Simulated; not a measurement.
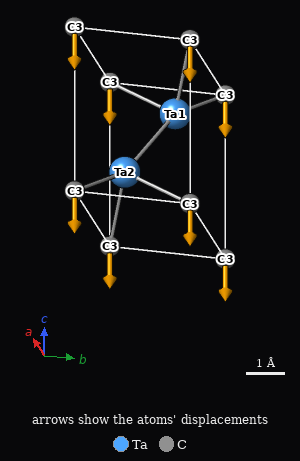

One vibrational mode of solid Ta2C (a generated structure) at the zone centre. Displacements are drawn as orange arrows; their common scale and sign are arbitrary. A ball-and-stick model of the cell of the calculation, seen from a free direction.

The calculation used DFT PBE, scalar-relativistic, plane waves, PAW. (plane-wave cutoff 420 eV; k-point mesh 18 × 18 × 10; occupations fermi dirac; smearing width 0.15 eV; no spin polarisation)

The frequencies depend somewhat on the k-mesh and the smearing.

> Give the symmetry, activity and frequency of this mode.

This is the A₂u mode at 18.7 THz, optical level 3 of 4, counted from below, infrared-active by symmetry. The Ta atoms hardly move; the C sublattice moves as a whole against them, along c; the kinetic energy is shared as C 97 %, Ta 3 %. In this calculation the crystal has no gap, so free carriers would screen its infrared response.

Time and hardware: the PBE phonon run behind this took 6.8 min of wall time on one thread of Intel Xeon at 2.7 GHz, with a peak memory of 1.9 GiB. The host was shared, so the time is rough. The program was a development build.
